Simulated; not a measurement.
AlH$_{3}$

Input

```
crystal:
  lattice:
    - [-1.3949021937, 1.3949021937, 3.0473834791]
    - [1.3949021937, -1.3949021937, 3.0473834791]
    - [1.3949021937, 1.3949021937, -3.0473834791]
  atoms:
    - { symbol: Al, position: [0.0, 0.0, 0.0] }
    - { symbol: H, position: [0.5, 0.5, 0.0] }
    - { symbol: H, position: [0.25, 0.75, 0.5] }
    - { symbol: H, position: [0.75, 0.25, 0.5] }
basis:
  ecutwfc: 420
kpoints:
  mp_grid: { grid: [22, 22, 22] }
hamiltonian:
  xc: pbe
scf:
  occupations: { method: gaussian, width: 0.1 }
output:
  forces: true
  stress: true
  eigenvalues: true
  write_density: true
  write_potential: true
  elf: true
  volumetric_format: npy
relax:
  adjacent_minimum: "off"
  f_tol: 0.01
  max_steps: 80
  cell: { stress_tol: 0.05 }
```

Run with:

```sh
dft run input.yaml --threads 1 --pin off --max-ram 2560MiB --backend cpu --events-out ev --progress --plain --runs-dir out
```

Below, planes, directions and counts refer to the conventional cell (a = 2.79 Å, b = 2.79 Å, c = 6.10 Å, α = 90.00°, β = 90.00°, γ = 90.00°).

The fields are those of the relaxed geometry.

Space group I4/mmm; started from the TiAl3 (D0_22)_139 prototype, which need not be the ambient phase.

These are results of an electronic-structure code, DFT PBE, scalar-relativistic, plane waves, PAW, not measurements.

In a PAW calculation such maps are meaningful between the atoms, not at the nuclei.

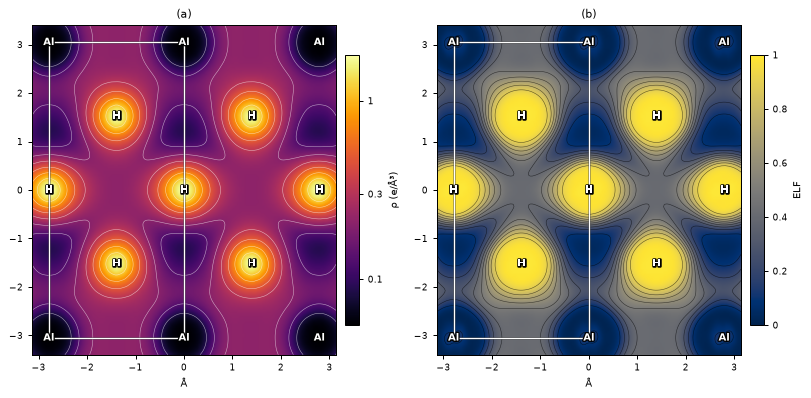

Figure 1. (a) valence pseudo-density; (b) ELF on the (100) plane of the conventional cell.

> Interpret the plot.

- The section cuts through Al and H sites.
- Al–H (2.07 Å): the density is about 0.22 e/Å³ at the midpoint; the ELF climbs to about 1 towards the hydrogen.
- Between the atoms the lowest density in this plane is 0.09 e/Å³.

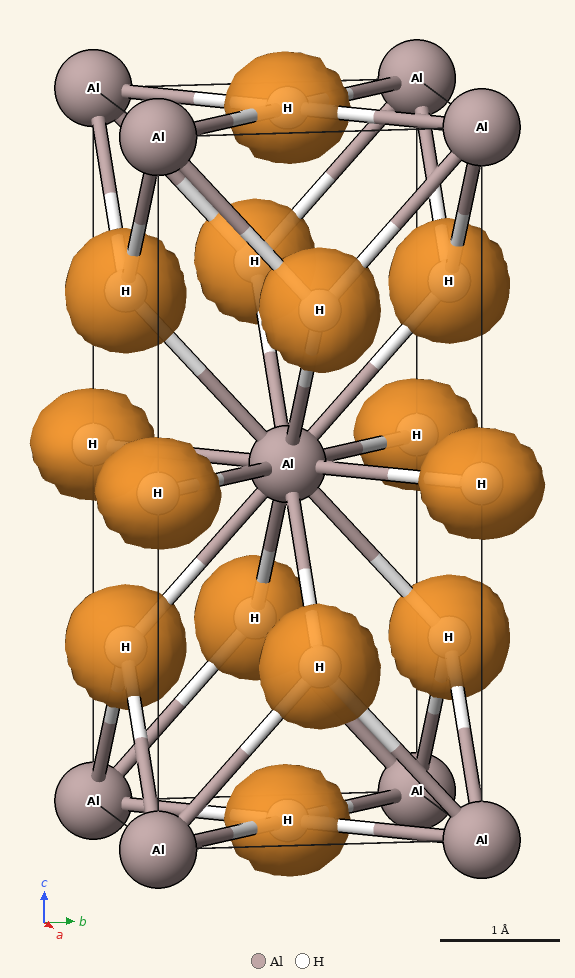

Figure 2. Isosurface of the electron localisation function at 0.9 (orange), seen slightly off an axis. Core shells and regions of very low density are left out. Sticks mark near contacts.

> Describe the localisation domains.

The ELF exceeds this value in six regions around hydrogen nuclei, counted in one cell of 8 atoms. Regions shared between cells count once. Along the contacts the grid gives the following. Al–H (1.97 Å): the ELF climbs to about 1 towards the hydrogen.

> Metal or insulator at this level of theory?

It has no gap at the Fermi level at this level of theory.

Run time: the PBE cell relaxation behind this (4 atoms in its input) took 21 s of wall time on one thread of Intel Xeon 6975P-C (Granite Rapids), with a peak memory of 0.54 GiB. The host was shared, so the time is rough. The program was a development build.
